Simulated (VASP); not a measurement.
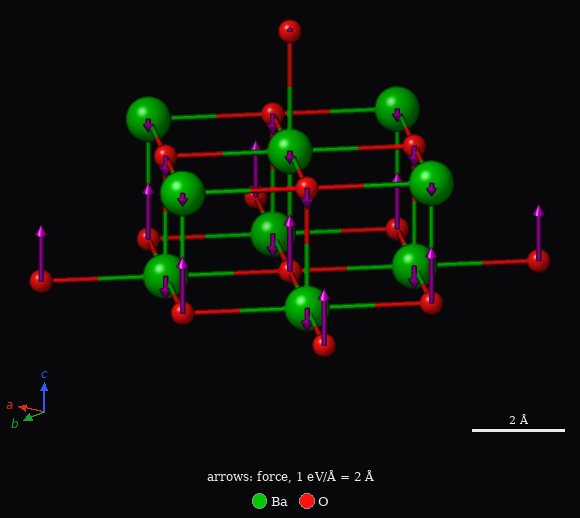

Starting geometry of a slab of composition BaO with the computed forces as purple arrows. The picture is a ball-and-stick view of the atoms within 5.8 Å of the atom that moves most (axes of the 1 × 2 repeat of the cell, outlined in the plane, without the vacuum), seen from a free direction.

The run lets the atoms move in a fixed cell.

The calculation used Kohn-Sham DFT of a periodic cell, LDA, VASP PAW LDA potentials, recommended (VASP 6.6.1).

The input:
```
SYSTEM = BaO
PREC = Accurate
ENCUT = 520
EDIFF = 1E-6
ISMEAR = 0
SIGMA = 0.03
LREAL = .False.
LASPH = .True.
NELM = 120
ALGO = Normal
ISIF = 2
LWAVE = .False.
LCHARG = .False.
LDIPOL = .True.
IDIPOL = 3
DIPOL = 0.5 0.5 0.500
GGA = CA
IBRION = 2
NSW = 90
EDIFFG = -0.01
KPAR = 4
```

Run as
```bash
cat potpaw_LDA.64/Ba_sv/POTCAR potpaw_LDA.64/O/POTCAR > POTCAR
mpirun -np 4 vasp_std > vasp.out
```

### Is this structure relaxed? If not, where do the atoms go?

It isn't relaxed: the largest force vector, on O atoms, is 0.65 eV/Å. The final displacements follow the starting forces only in part (cosine between the two patterns 0.84). The largest moves relative to the layer's centre, 0.17 Å, are those of O atoms. Largest moves by element: O 0.17 Å, Ba 0.01 Å. The cell doesn't change. Some distances before and after: Ba–O 2.739 → 2.558 Å, Ba–O 2.739 → 2.602 Å, Ba–O 2.739 → 2.827 Å, Ba–O 2.739 → 2.744 Å. Among the angles between lasting bonds that change: O–Ba–O 180.0° → 173.3°, Ba–O–Ba 180.0° → 173.3°, O–Ba–O 180.0° → 175.1°. After 18 geometry steps the energy has fallen by 0.157 eV per cell of the calculation. Largest force component: 0.65 eV/Å at the start, 0.0059 eV/Å at the end.

Run time: the LDA relaxation behind this (12 atoms in its input) took 21 min of wall time on 4 MPI ranks of Intel Xeon Platinum 8259CL (Skylake/Cascade Lake). The host was shared with other jobs, which can slow a run.
